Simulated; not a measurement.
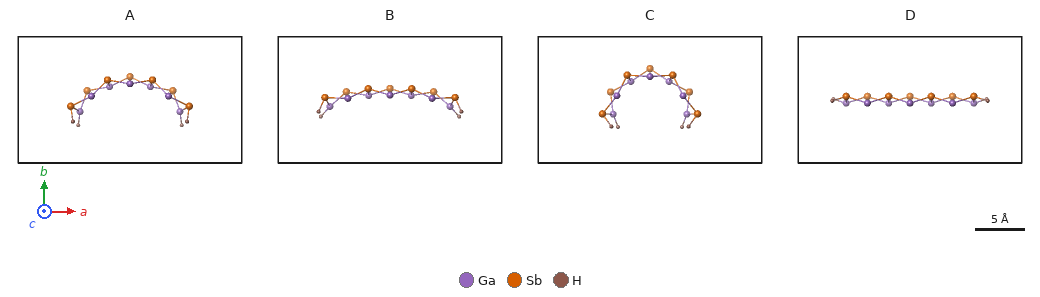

4 geometries from one relaxation of a wire of composition Ga$_{7}$Sb$_{7}$H$_{4}$, in shuffled order. Style: ball-and-stick. Shown: the cell of the calculation, with the vacuum cut short, along the c axis.

Case: armchair ribbon, 7 formula units a period, edges capped with H.

Theory: DFT PBE, scalar-relativistic, plane waves, PAW. Set-up: plane-wave cutoff 420 eV; k-point mesh 1 × 1 × 5; occupations gaussian; smearing width 0.05 eV; no spin polarisation; cell relaxed at fixed a, b, alpha, beta, gamma; force threshold 0.02 eV/Å; at most 45 steps.

**Put them in the order of the run, from the start to the converged end.**

D, B, A, C. They are steps 0, 11, 26, 44, at +1.408 eV per cell of the calculation, +0.488 eV per cell of the calculation, +0.145 eV per cell of the calculation relative to the last. The largest moves relative to the structure's centre, 5.40 Å, are those of H atoms. Largest moves by element: H 5.40 Å, Ga 3.00 Å, Sb 2.85 Å. Along the periodic axis the drawn cell goes c 7.579 → 7.365 Å (−2.8 %). Among the contacts that change: Ga–Sb 2.621 → 2.669 Å, H–Sb 1.710 → 1.727 Å, Ga–Sb 2.621 → 2.635 Å, Ga–H 1.570 → 1.575 Å. Among the angles between lasting bonds that change: Ga–Sb–H 113.2° → 93.2°, Ga–Sb–Ga 113.2° → 93.4°, Ga–Sb–Ga 113.2° → 96.0°. The energy falls by 1.408 eV per cell of the calculation in 39 accepted moves (44 points after the start). The largest force component goes from 0.37 to 0.0083 eV/Å. The line search rejected the trial steps at points 16, 23, 30, 37 of the run, counted from 0. At 1 point the geometry stayed and the basis and grid were re-selected for the new cell (energy shift of 3.6 meV per cell of the calculation at most each time).

Timing: the PBE cell relaxation behind this (18 atoms in its input) took 21 min of wall time on 4 threads of Arm Neoverse V2, with a peak memory of 3.2 GiB. Launch command: `dft run input.yaml --threads 4 --pin off --max-ram 11264MiB --backend cpu --events-out ev --progress --plain --runs-dir out`. The host was shared, so the time is rough. The program was a development build.
